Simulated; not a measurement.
System: SiO$_{2}$ (sheet), 3 atoms in the cell.

```xyz
3
Lattice="2.6982 -0.0215 0.0000 -1.3304 2.3476 0.0000 0.0000 0.0000 27.6049" Properties=species:S:1:pos:R:3 pbc="T T T"
Si    0.0000    0.0000    8.0000
O     0.0125    1.5580    7.0842
O     1.3553    0.7681    8.9158
```

DFT PBE, scalar-relativistic, plane waves, PAW, no spin polarisation, 12×12×1 k mesh, Gaussian smearing of 0.02 eV.

What will the band structure look like? The path is Γ–M–K–Γ.

An insulator. The gap along this path is 6.59 eV and indirect, from the valence-band top between K and Γ to the conduction-band bottom at Γ; the smallest direct gap is 7.17 eV, at Γ. The direct gaps are 8.85 eV at M and 7.17 eV at Γ.

The structure is an invented one, so it need not be a known or stable phase.

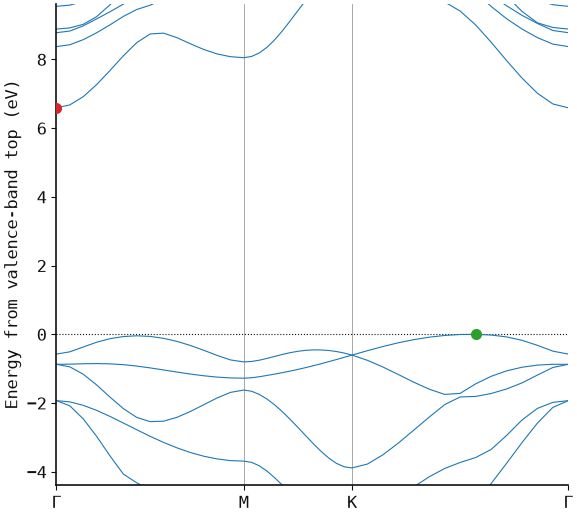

Band structure. Energies are counted from the top of the valence band.

Time and hardware: the PBE single point behind this (3 atoms in its input) took 74 s on one thread of Intel Xeon Platinum 8375C (Ice Lake), with a peak memory of 0.61 GiB. The host was shared, so the time is rough. The program was a development build.
